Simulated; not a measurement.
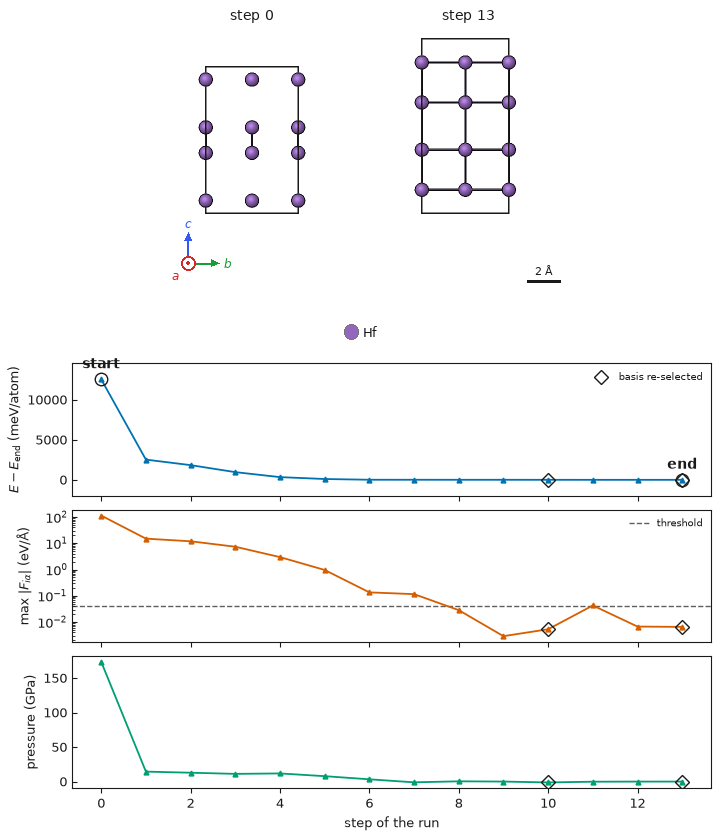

First and last geometry of a relaxation of solid Hf (built on the O_69 type) (coarse preliminary run), with the history of the run. A ball-and-stick model of the conventional cell (4 times the calculation's cell), seen along the a axis. Lengths and directions refer to the drawn axes.

Case: O type (Fmmm, No. 69).

Computed with DFT PBE, scalar-relativistic, plane waves, PAW.

Input
```yaml
crystal:
  lattice:
    - [0.0, 2.8535677392, 4.5288396728]
    - [2.0016473475, 0.0, 4.5288396728]
    - [2.0016473475, 2.8535677392, 0.0]
  atoms:
    - { symbol: Hf, position: [0.0871, 0.0871, 0.9129] }
    - { symbol: Hf, position: [0.9129, 0.9129, 0.0871] }
basis:
  ecutwfc: 420
kpoints:
  mp_grid: { grid: [6, 6, 6] }
hamiltonian:
  xc: pbe
scf:
  occupations: { method: gaussian, width: 0.1 }
  lower_state_search: "off"
output:
  forces: true
  stress: true
  eigenvalues: true
relax:
  adjacent_minimum: "off"
  f_tol: 0.04
  max_steps: 70
  cell: { stress_tol: 0.4 }
```

What do the curves and the structures tell?

Answer. It converged. The largest moves relative to the cell, 0.52 Å, are those of Hf1 and Hf2. Hf1 goes along +c. The volume changes by −10.7 %, with a 4.003 → 3.184 Å (−20.5 %), b 5.707 → 5.378 Å (−5.8 %), c 9.058 → 10.789 Å (+19.1 %). Near-neighbour distances that change, for instance: Hf1–Hf2 1.578 → 2.922 Å, Hf1–Hf1 4.003 → 3.184 Å, Hf1–Hf2 (another image) 3.566 → 2.941 Å, Hf1–Hf1 (another image) 3.486 → 3.125 Å. New near contacts form: Hf1–Hf2 (3.57 → 2.94 Å). The space group stays Fmmm (No. 69). After 11 accepted moves (13 points after the start) the energy has fallen by 12547 meV per atom. Largest force component: 110 eV/Å at the start, 0.0065 eV/Å at the end. Pressure: 173.48 GPa at the start and −0.04 GPa at the end. At 2 points the geometry stayed and the basis and grid were re-selected for the new cell (energy shift of 3.5 meV per atom at most each time).

| step | E − E(0), meV/atom | largest force component, eV/Å | pressure, GPa | volume, Å³/atom | note |
| --- | --- | --- | --- | --- | --- |
| 0 | 0.00 | 114.0746 | 173.48 | 25.868 |  |
| 1 | -10024.30 | 15.0402 | 14.41 | 26.383 |  |
| 2 | -10712.59 | 11.9284 | 12.82 | 24.247 |  |
| 3 | -11587.07 | 7.3967 | 11.15 | 22.211 |  |
| 4 | -12209.14 | 2.9780 | 11.77 | 21.051 |  |
| 5 | -12444.63 | 0.9633 | 7.81 | 21.668 |  |
| 6 | -12537.36 | 0.1348 | 3.27 | 22.632 |  |
| 7 | -12538.29 | 0.1156 | -1.10 | 23.667 |  |
| 8 | -12542.29 | 0.0284 | 0.35 | 23.368 |  |
| 9 | -12541.94 | 0.0029 | 0.00 | 23.437 |  |
| 10 | -12545.41 | 0.0053 | -1.27 | 23.437 | same geometry, new basis |
| 11 | -12546.93 | 0.0427 | -0.20 | 23.161 |  |
| 12 | -12547.21 | 0.0067 | -0.04 | 23.093 |  |
| 13 | -12547.12 | 0.0065 | -0.04 | 23.093 | same geometry, new basis |

Time and hardware: the PBE cell relaxation behind this (2 atoms in its input) took 79 s (wall time) on one thread (processor not recorded). The program was a development build.
